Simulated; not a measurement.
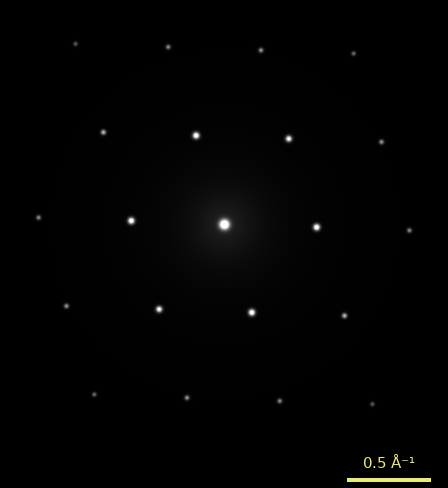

Kinematic zone-axis pattern, calculated for 120 keV electrons with B = 1 Å².

It belongs to C, space group Fm-3m (No. 225), a = 3.10 Å. Structure: the geometry relaxed with DFT r2SCAN, scalar-relativistic, plane waves, PAW; the starting structure was generated, so it need not be a known form of this composition.

### Which low-index zone axis gives this pattern?

The spots form a centred rectangular net with both shortest vectors at d = 1.79 Å, 70.5° apart. They index as -1 1 -1 and -1 1 1, so the zone axis is [110] (or an equivalent direction of <110>).

### Which reflections of this zone are missing, and why?

The lattice centring (F) removes all reflections that break h + k = 2n, h + l = 2n.

### List the strongest reflections.

Strongest reflections with d > 0.80 Å, one of each family (|F|² from tabulated Gaussian fits of the electron scattering factors, times a small damping for the curvature of the Ewald sphere):

| hkl | d (Å) | I (strongest = 100) |
| --- | --- | --- |
| 1 -1 1 | 1.789 | 100 |
| 0 0 2 | 1.549 | 64 |
| 2 -2 0 | 1.095 | 17 |
| 1 -1 3 | 0.934 | 8 |
| 2 -2 2 | 0.894 | 7 |

Cost: the r2SCAN cell relaxation behind this took 11 s (wall time) on one thread (processor not recorded). The program was a development build.
